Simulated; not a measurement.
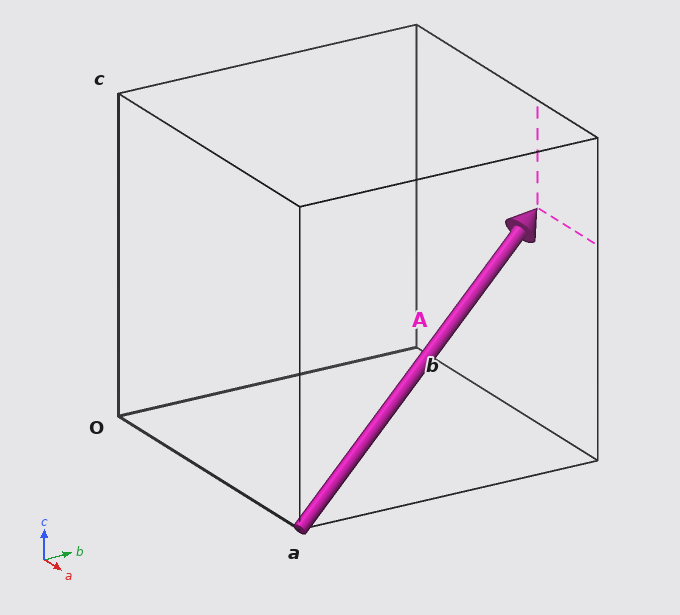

The arrow starts at a corner of the unit cell and ends on its surface; where a tip isn't a corner, dashed lines run from it parallel to the axes. Crystal: IrF₄, the input geometry of an electronic-structure calculation (not necessarily at equilibrium); the starting structure was generated, so it need not be a known form of this composition. Geometry calculated from the standardised cell; symmetry tolerance 0.002 Å.

a = 3.981 Å, b = 3.981 Å, c = 3.981 Å, α = 90.00°, β = 90.00°, γ = 90.00°.

> Give [uvw] of the arrow.

Arrow A runs from (1, 0, 0) to (2/3, 1, 2/3), so [−1 3 2].

> How long is the vector ua + vb + wc?

14.897 Å.

> In Pm-3m, No. 221, how many directions are equivalent to A (Laue class m-3m, both senses counted)?

48.

The calculation behind this (5 atoms in its input, 2 SCF iterations) took 1.7 min of wall time on one thread of Arm Neoverse N1. The host was shared with other jobs. The program was a development build.
